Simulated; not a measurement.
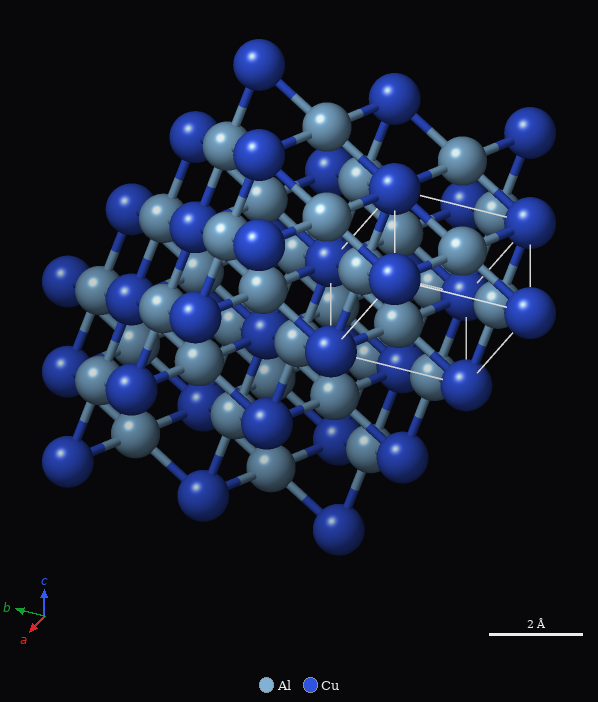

The input geometry (ball-and-stick view of the cell of the calculation, repeated 3 × 2 × 2, seen at an oblique angle). Near neighbours in the crystal (not all of them lie inside the picture): Al has 4 Cu at 1.99 Å; Cu has 8 Al at 1.99 Å.

Band-structure calculation of Al$_{2}$Cu

System: Al$_{2}$Cu (P4/mmm, 3 atoms in the cell).
Method: DFT, r2SCAN, PAW with the program's default frozen-core files, scalar-relativistic, no spin polarisation.

It belongs to a series of runs on one base structure; here: volume scaled by 0.5, PAW files.

### Input file
```yaml
crystal:
  lattice:
    - [3.2477268566, 0.0, 0.0]
    - [0.0, 3.2477268566, 0.0]
    - [0.0, 0.0, 2.3097817836]
  atoms:
    - { symbol: Al, position: [0.5, 0.0, 0.5] }
    - { symbol: Al, position: [0.0, 0.5, 0.5] }
    - { symbol: Cu, position: [0.0, 0.0, 0.0] }
kpoints:
  mp_grid: { grid: [9, 9, 12] }
  band_path:
    path:
      - [0.0, 0.0, 0.0]
      - [0.0, 0.5, 0.0]
      - [0.5, 0.5, 0.0]
      - [0.0, 0.0, 0.0]
      - [0.0, 0.0, 0.5]
      - [0.0, 0.5, 0.5]
      - [0.5, 0.5, 0.5]
      - [0.0, 0.0, 0.5]
      - [0.0, 0.5, 0.0]
    npoints: 6
scf:
  occupations: { method: fermi_dirac, width: 0.05 }
hamiltonian:
  xc: r2scan
  pseudopotentials: { kind: paw }
output:
  forces: true
  stress: true
  eigenvalues: true
  efg: { contact_densities: true }
  populations: true
  write_density: true
  write_potential: true
  elf: true
  volumetric_format: npy
```

Hardware: 1 thread of Arm Neoverse V2, 24 GiB of memory available, shared host.

Run as:
```bash
dft run input.yaml --threads 1 --pin off --max-ram 3072MiB --backend cpu --events-out ev --progress --plain --runs-dir out
```

### What the program printed
```
Engine: dft, aarch64-unknown-linux-gnu
Pseudopotentials: kind: paw
Pseudopotential: Al, paw, valence charge 3, recommended cutoff 500 eV (meta_gga), Al.paw
Pseudopotential: Cu, paw, valence charge 19, recommended cutoff 500 eV (meta_gga), Cu.paw
Functional definition: r2SCAN
  parameter k0 = 0.174
  parameter k1 = 0.065
  parameter a1 = 4.9479
  exchange = r2scan_x(k0 = k0, k1 = k1, a1 = a1)
  correlation = r2scan_c
Crystal: 3 atoms, lattice volume = 24.363 Å³
Basis set: ecut = 500 eV, 621 PW (Γ), exchange–correlation on 96×96×72 points (64 copies of the dense FFT grid, shifted against one another)
Bands: 17, of which v1, the nominal top of the filled ones, is band 13 counted from 1 (12 counted from 0)
Symmetry: 16 space group operations
Space group: P4/mmm (ITA 123), of the structure as read, at distance tolerance 2.9e-5 Å
k-points: 105 of 972
Non-local potential: Al, projectors of the file, l = 0: 2, l = 1: 2, l = 2: 1
Non-local potential: Cu, projectors of the file, l = 0: 3, l = 1: 2, l = 2: 3, l = 3: 1
PAW form: soft (Blöchl's): semilocal exchange-correlation on the pseudo side does not see the compensation charge
PAW frozen core: Al, regenerated for the run's functional (the file was generated under x = pbe(κ = 0.804, μ = 0.2195149727645171), c = pbe(β = 0.06672455060314922))
PAW frozen core: Cu, regenerated for the run's functional (the file was generated under x = pbe(κ = 0.804, μ = 0.2195149727645171), c = pbe(β = 0.06672455060314922))
PAW one-centre angular grid: Al, 302 points (default); XC on 160 Gauss nodes
PAW one-centre angular grid: Cu, 590 points (default); XC on 160 Gauss nodes
Initial density: superposition of atomic densities (neutral atoms: chi_scale 0, normalization atom), corrected by the library's trained network
Initial wavefunctions: pseudopotential atomic-orbital guess
Functional: x = r2scan, c = r2scan; τ floored in thin density (d = 2e-4 eV/Å³)
SCF iter   1: F=—  HF=-7700.705477 eV  |F-HF|=—  |Δ(HF+E_count)|=         —  Δρ=3.17e-2  dr2=1.67e-1  dr2_τ=1.29e-1  ethr=1.77e-3  ⟨swp⟩=6.8  Hψ=11321  notcnv=0
preconditioner: auto → Kerker (q_TF=auto, 2.740 Å⁻¹)  [metal: Δε(μ)=0.089 eV  Ē_g=14.376 eV  σ=0.050 eV  W_gap=0.39  n_scr=10 (ndim 8)  ℏωp=31.0 eV  f_vac=0.000  D(μ)=0.52/eV (n_scr^D=4)]
SCF iter   2: F=—  HF=-7700.773589 eV  |F-HF|=—  |Δ(HF+E_count)|=   6.81e-2  Δρ=9.44e-3  dr2=1.02e-2  dr2_τ=8.85e-4  ethr=6.66e-4  ⟨swp⟩=2.9  Hψ=4217  notcnv=0  defer=22
SCF iter   3: F=—  HF=-7700.764976 eV  |F-HF|=—  |Δ(HF+E_count)|=   8.61e-3  Δρ=9.32e-3  dr2=1.86e-2  dr2_τ=8.38e-5  ethr=4.10e-5  ⟨swp⟩=2.4  Hψ=3572  notcnv=0  defer=22
SCF iter   4: F=—  HF=-7700.764162 eV  |F-HF|=—  |Δ(HF+E_count)|=   8.13e-4  Δρ=2.78e-3  dr2=2.55e-3  dr2_τ=2.66e-5  ethr=4.10e-5  ⟨swp⟩=2.1  Hψ=3131  notcnv=0  defer=22
SCF iter   5: F=—  HF=-7700.764305 eV  |F-HF|=—  |Δ(HF+E_count)|=   1.43e-4  Δρ=1.12e-3  dr2=4.26e-4  dr2_τ=2.46e-6  ethr=1.02e-5  ⟨swp⟩=1.8  Hψ=2424  notcnv=0  defer=22
SCF iter   6: F=—  HF=-7700.764639 eV  |F-HF|=—  |Δ(HF+E_count)|=   3.34e-4  Δρ=3.57e-4  dr2=3.85e-5  dr2_τ=9.54e-8  ethr=1.70e-6  ⟨swp⟩=2.0  Hψ=2765  notcnv=0  defer=22
SCF iter   7: F=—  HF=-7700.764685 eV  |F-HF|=—  |Δ(HF+E_count)|=   4.52e-5  Δρ=6.86e-5  dr2=1.29e-6  dr2_τ=1.51e-8  ethr=1.54e-7  ⟨swp⟩=2.1  Hψ=2678  notcnv=0  defer=22
SCF iter   8: F=-7700.764685 eV  HF=-7700.764685 eV  |F-HF|=1.70e-8  |Δ(HF+E_count)|=   9.33e-7  Δρ=1.50e-5  dr2=4.87e-8  dr2_τ=7.82e-10  ethr=4.00e-10  ⟨swp⟩=10.3  Hψ=14855  notcnv=0
SCF 1 converged in 8 iterations: F = -7700.764685 eV  dr2 = 4.87e-8
  greatest PAW one-centre occupation: 1.000 electrons in one spin orbital (limit 2), on the Cu atom at site 2 (counted from 0), in its partial waves of l = 0
NSCF: frozen V_eff on 49 k-points
SCF converged after 8 iterations
Free energy (F): -7700.764685 eV
Harris-Foulkes:  -7700.764685 eV  (|F-HF|=1.70e-8)
Internal energy: -7700.759399 eV  (E = F + TS)
E sigma→0 (E₀):  -7700.762042 eV
Entropy (-TS):   -0.005287 eV (-1.762 meV/atom)
Fermi energy:    21.247274 eV
--- Per-component energies (eV) ---
  E_band       = -312.264313
  E_kinetic    = 388.558962
  E_local      = -5218.152830  (includes V_loc(G=0)·N_el)
  E_nonlocal   = 424.491962
  E_hartree    = 2392.597869
  E_xc         = -175.504898
  E_vxc        = -213.944607  (∫ρ·V_xc dr)
  E_paw        = -2624.227153  (= ΣΔE_a)
  E_vpaw       = -492.257206  (= ΣTr[D̂ρ^β])
  E_aug_tail   = 0.000137  (compensation charges beyond the density's cutoff)
  E_vtau       = 13.828596  (kinetic-family band-sum trace: ∫τ·v_τ [+ j·A + Jᵃ·Aᵃ] dr)
  E_ewald      = -2888.102123
  E_core_change = -0.421324  (= ΣΔE_core)
  E_smearing   = -0.005287  (= −TS)
  E_closure    = -0.000000  (closes the sum)
  Σ components = -7700.764685   (vs F -7700.764685, Δ=0.00e0)
--- Forces (eV/Å), atoms counted from 1 ---
  atom   1  Al     0.00000000    -0.00000000     0.00000000
  atom   2  Al     0.00000000     0.00000000     0.00000000
  atom   3  Cu    -0.00000000     0.00000000     0.00000000
  max |Σ_I F_I| component: 5.42e-31 eV/Å
--- Stress (GPa, compression-positive) ---
      278.100488       0.000000       0.000000
        0.000000     278.100488       0.000000
        0.000000       0.000000     278.368559
  P = ⅓ Tr σ = 278.1898 GPa (2781.898 kbar)
--- PAW observables at the nuclei: V_zz in 10²¹ V/m², potentials from the cell's mean, atoms counted from 1 ---
  atom   1  Al V_zz =    -3.719426   η = 0.9276   by run symmetry: allowed
            electrostatic potential = -1246.045742 V   contact ρ = 10069.404461 e/Å³
  atom   2  Al V_zz =    -3.719426   η = 0.9276   by run symmetry: allowed
            electrostatic potential = -1246.045742 V   contact ρ = 10069.404461 e/Å³
  atom   3  Cu V_zz =    +6.815725   η = 0.0000   by run symmetry: allowed
            electrostatic potential = -3766.032615 V   contact ρ = 147471.288277 e/Å³
--- Band table (eV; the first three rows and the last of 105) ---
  k-point 0: bands = ["-100.2253", "-56.0565", "-56.0565", "-56.0406", "4.3257", "10.6718", "11.2427", "12.7488", "13.4468", "13.4468", "17.1584", "17.1584", "21.4069", "24.5950", "30.2004", "30.2602", "31.9842"]
  k-point 1: bands = ["-100.2240", "-56.0558", "-56.0558", "-56.0543", "4.5426", "10.8043", "11.2926", "12.7889", "13.2059", "13.2059", "17.5184", "17.5184", "21.5076", "24.7086", "27.7374", "30.3162", "32.7453"]
  k-point 2: bands = ["-100.2206", "-56.0917", "-56.0539", "-56.0539", "5.1828", "11.1694", "11.4294", "12.6776", "12.6776", "12.8998", "18.4161", "18.4161", "21.8044", "24.6059", "25.0407", "30.4802", "33.2531"]
  k-point 104: bands = ["-100.2095", "-56.2349", "-56.0419", "-56.0419", "10.6148", "10.6437", "12.3706", "12.9409", "13.7350", "15.1894", "17.0478", "17.3805", "19.0596", "20.6093", "22.7025", "24.4478", "24.6506"]
--- Löwdin populations: 3 sites ---
  site symbol       q [e]
     0     Al      3.2676
     1     Al      3.2676
     2     Cu     18.2418
  spilling = 0.008917 (of n_electrons = 25.000000)
```

### File populations.tsv
```
# site	symbol	l	j	q
# orbitals = lowdin
# n_electrons = 25.000000
# spilling = 0.008917
0	Al	0_3S	-	0.689002
0	Al	1_3P	-	2.578629
1	Al	0_3S	-	0.689002
1	Al	1_3P	-	2.578629
2	Cu	0_3S	-	1.947920
2	Cu	0_4S	-	0.578611
2	Cu	1_3P	-	5.991321
2	Cu	2_3D	-	9.723969
```

### File rho_z.tsv
```
# z_ang	rho[e/angstrom^3]
# format = dft-planar-average/11
# lattice	3.247726857	0.000000000	0.000000000
# lattice	0.000000000	3.247726857	0.000000000
# lattice	0.000000000	0.000000000	2.309781784
# sites	3
# site	13	1.623863428	0.000000000	1.154890892
# site	13	0.000000000	1.623863428	1.154890892
# site	29	0.000000000	0.000000000	0.000000000
0.000000	2.753124e0
0.128321	2.439348e0
0.256642	1.752472e0
0.384964	1.121404e0
0.513285	7.250920e-1
0.641606	5.179845e-1
0.769927	4.156531e-1
0.898248	3.680521e-1
1.026570	3.478875e-1
1.154891	3.417559e-1
1.283212	3.478875e-1
1.411533	3.680521e-1
1.539855	4.156531e-1
1.668176	5.179845e-1
1.796497	7.250920e-1
1.924818	1.121404e0
2.053139	1.752472e0
2.181461	2.439348e0
```

### File v_z.tsv
```
# z_ang	v_es[eV]	v_tot[eV]
# format = dft-planar-average/11
# xc	r2scan
# density_cutoff_ev	2000
# datasets	Al=:simpson_from_first_knot:soft:shift=0	Cu=:simpson_from_first_knot:soft:shift=0
# lattice	3.247726857	0.000000000	0.000000000
# lattice	0.000000000	3.247726857	0.000000000
# lattice	0.000000000	0.000000000	2.309781784
# sites	3
# site	13	1.623863428	0.000000000	1.154890892
# site	13	0.000000000	1.623863428	1.154890892
# site	29	0.000000000	0.000000000	0.000000000
0.000000	8.284542e0	-6.296464e0
0.128321	8.201894e0	-6.279925e0
0.256642	7.903061e0	-6.422476e0
0.384964	7.500179e0	-6.427013e0
0.513285	7.384363e0	-6.121025e0
0.641606	7.807652e0	-5.512764e0
0.769927	8.571086e0	-4.712724e0
0.898248	9.235159e0	-4.230011e0
1.026570	9.566442e0	-4.052147e0
1.154891	9.651280e0	-4.007178e0
1.283212	9.566442e0	-4.052147e0
1.411533	9.235159e0	-4.230011e0
1.539855	8.571086e0	-4.712724e0
1.668176	7.807652e0	-5.512764e0
1.796497	7.384363e0	-6.121025e0
1.924818	7.500179e0	-6.427013e0
2.053139	7.903061e0	-6.422476e0
2.181461	8.201894e0	-6.279925e0
```

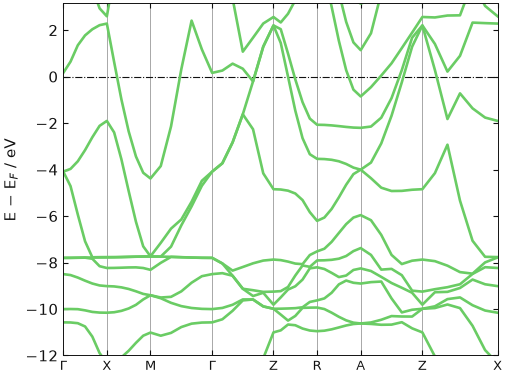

Band structure along Γ–X–M–Γ–Z–R–A–Z–X, with energies from the Fermi level. Bands cross the Fermi level: a metal at this level of theory.

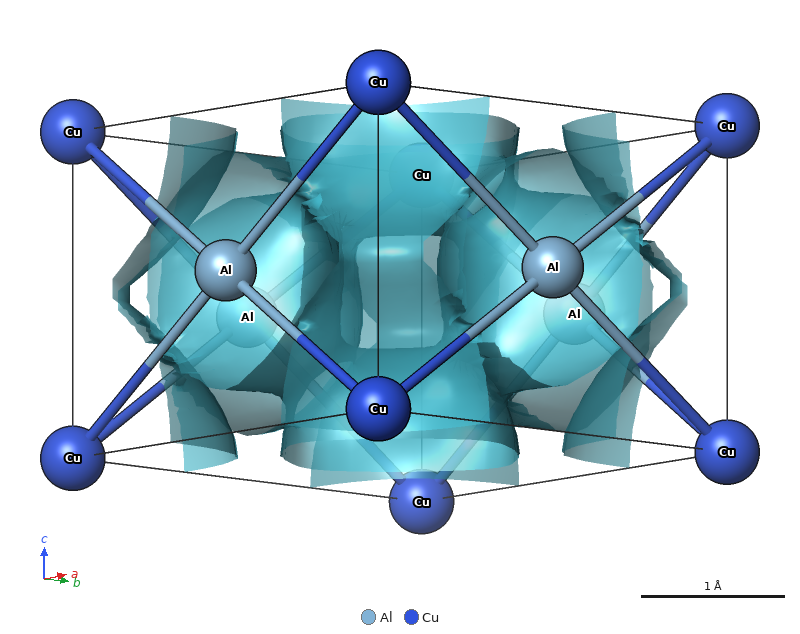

Isosurface of the electron localisation function at 0.45 (cyan), seen at an oblique angle. Only the valence region is drawn (cores and ρ < 0.01 e/Å³ removed). Sticks mark near contacts. The outline is the cell set on symmetry axes. Values along some short contacts: Al–Cu (1.99 Å): the ELF is about 0.40 at the midpoint, as expected for nearly free electrons, as in a simple metal. The plotted fields are those of the smooth pseudo-waves, so they aren't physical inside the PAW spheres.

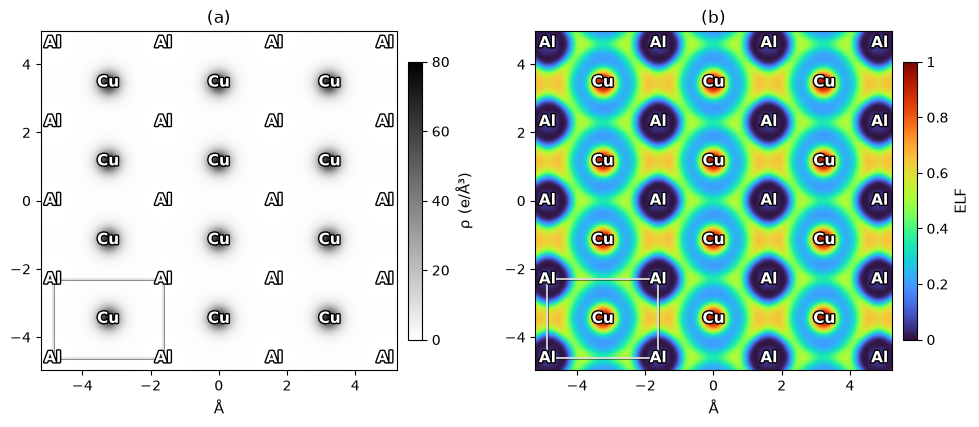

(a) valence pseudo-density; (b) electron localisation function on the (100) plane of the conventional cell. The plane passes through Al and Cu nuclei. Al–Cu (1.99 Å): the density is about 0.69 e/Å³ at the midpoint; the ELF is about 0.40 at the midpoint, which marks nearly free electrons, as in a simple metal. Away from the nuclei the density in this plane falls to 0.41 e/Å³ at its lowest. The ELF has a maximum of about 0.65 in the space between the atoms. The strong features right at Cu lie inside the PAW spheres (semicore, d or f shells) and say nothing about bonding.

### Key numbers

- outcome: converged
- space group (tolerance 0.01 Å): P4/mmm (123)
- electrons treated: 25
- free energy: −7700.7647 eV
- Fermi energy: 21.247 eV
- pressure: 278.19 GPa
- field gradient V_zz (10²¹ V/m²): Al −3.72, Al −3.72, Cu 6.82
- electronic character: metal
- largest force (length of the vector): under 0.001 eV/Å
- wall time: 10 s
- peak memory: 0.41 GiB

The cell is under a pressure of 278 GPa at this level, so it is not at its volume of zero pressure.
